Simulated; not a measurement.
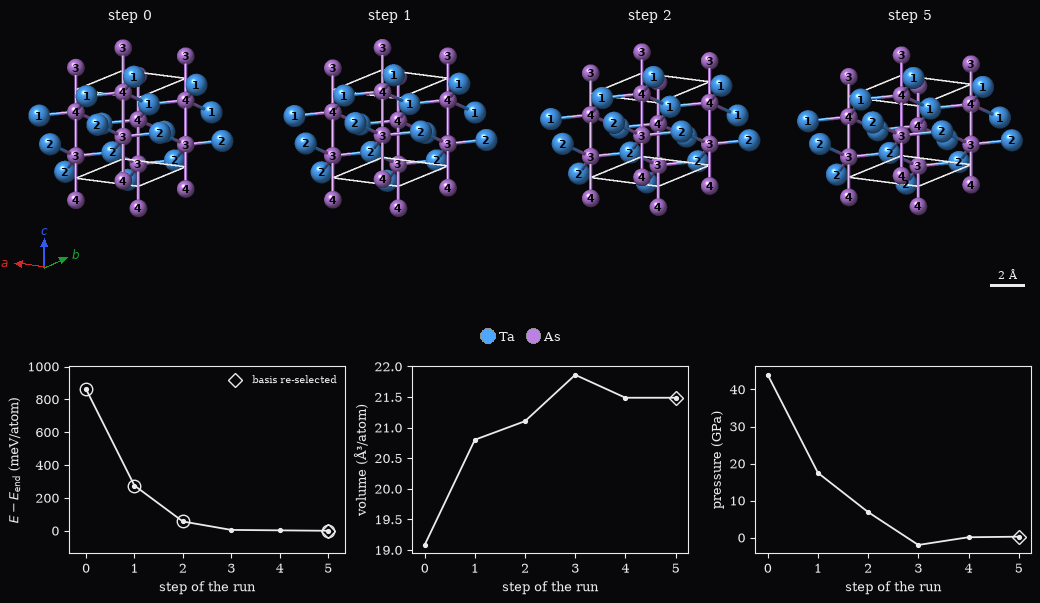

Frames of a relaxation of solid TaAs (a generated structure, set up in P6_3/mmc) (coarse preliminary run), marked on the history of the run. The picture is a ball-and-stick view of the cell of the calculation, seen from a free direction.

Computed with DFT PBE, scalar-relativistic, plane waves, PAW. Set-up: plane-wave cutoff 420 eV; k-point mesh 6 × 6 × 4; occupations gaussian; smearing width 0.1 eV; no spin polarisation; cell and atoms relaxed; force threshold 0.04 eV/Å; at most 70 steps.

Q: Describe the path.

A: The atoms keep their places relative to the cell (all moves are under 0.005 Å). Cell: a = b 3.881 → 4.322 Å (+11.3 %), c 5.850 → 5.314 Å (−9.2 %). Volume +12.6 %. Among the contacts that change: As3–As4 2.925 → 2.657 Å, Ta1–As4 2.241 → 2.495 Å. The space group stays P6_3/mmc (No. 194). After 4 accepted moves (5 points after the start) the energy has fallen by 863 meV per atom. All forces vanish by symmetry, so only the cell relaxes. The pressure goes from 43.94 to 0.27 GPa. At 1 point the geometry stayed and the basis and grid were re-selected for the new cell (energy shift of 2.7 meV per atom at most each time). Cost: 26 s on 1 thread of AMD EPYC 7B13 (Zen 3), with other jobs on the host, peak memory 0.45 GiB. Energy changes below include the shifts from bases selected anew. From step 0 to 1: volume +9.0 %, energy −588 meV per atom. From step 1 to 2: volume +1.5 %, energy −219 meV per atom. From step 2 to 5: volume +1.8 %, energy −56.7 meV per atom.
